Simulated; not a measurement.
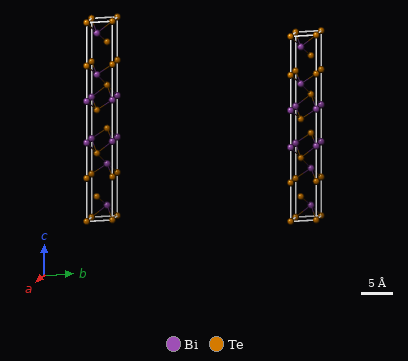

Two geometries of solid Bi₂Te₃ (built on the tetradymite host type), drawn at one scale. One is the start of a relaxation, the other its converged end. A ball-and-stick model of the conventional cell (3 times the calculation's cell), seen slightly off an axis. Lengths and directions refer to the drawn axes.

Theory: DFT, PBE-D3(BJ), plane waves, PAW. Settings: plane-wave cutoff 420 eV; k-point mesh 6 × 6 × 6; occupations fermi dirac; smearing width 0.02 eV; no spin polarisation; cell and atoms relaxed; force threshold 0.005 eV/Å.

Q: Which geometry has the lower energy?

A: The right one is the relaxed one. Over 5 accepted moves (6 points after the start) the energy falls by 0.110 eV per cell of the calculation. The largest force component goes from 0.084 to 0.00054 eV/Å. Pressure: −1.33 GPa at the start and 0.00 GPa at the end. The SCF was repeated once at an unchanged geometry on a basis and grid sized afresh for the cell, which shifted the energy by 2.2 meV per cell of the calculation at most. The largest moves relative to the cell, 0.25 Å, are those of Te atoms. By element the largest moves are Te 0.25 Å, Bi 0.13 Å. The drawn cell changes as follows: a = b 4.410 → 4.386 Å (−0.5 %), c 32.557 → 30.299 Å (−6.9 %); the volume changes by −7.9 %. Among the contacts that change: Bi–Te 3.258 → 3.241 Å, Bi–Te 3.083 → 3.069 Å. The space group stays R-3m (No. 166). Cost: 32 s on 2 threads of AMD EPYC 7R13 Processor (Zen 3), on a shared host, peak memory 0.72 GiB.
